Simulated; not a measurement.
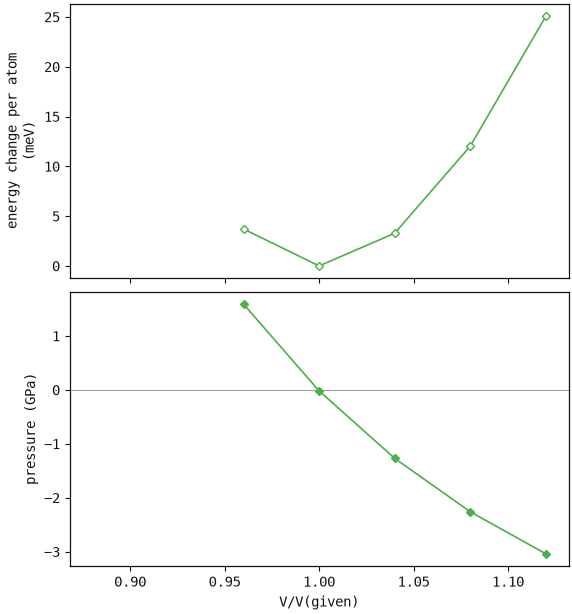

The plot gives the computed energy change per atom and pressure against V/V(given) for Cr, space group Fd-3m (No. 227).

Cell as given: a = 3.816 Å, b = 3.816 Å, c = 3.816 Å, α = 60.00°, β = 60.00°, γ = 60.00°; 2 atoms.

Computed with an electronic-structure code: plane-wave DFT, scalar-relativistic PAW made under PBE with cores redone for the functional, no dispersion; the given relaxed cell is scaled uniformly, energy at zero smearing counts from the unscaled cell, pressure at the given Fermi-Dirac smearing is positive in compression. Level: PBE, spin-polarised. The state reached is antiferromagnetic.

wave cutoff 420 eV; smearing width 0.05 eV; k mesh 17×17×17.

V(given) is 19.65 Å³/atom.

The points at V/V(given) 0.88 and 0.92 are left out of the plot. What values does the calculation give there?

```
V/V(given)  energy change per atom (meV)  pressure (GPa)
      0.88                         40.58            6.28
      0.92                         16.39            3.64
```

Time and hardware: 7 timed runs behind this (PBE equation of state; inputs of 2 atoms) took 38 to 96 s of wall time each (median 47 s), on one thread (processor not recorded). The program was a development build.
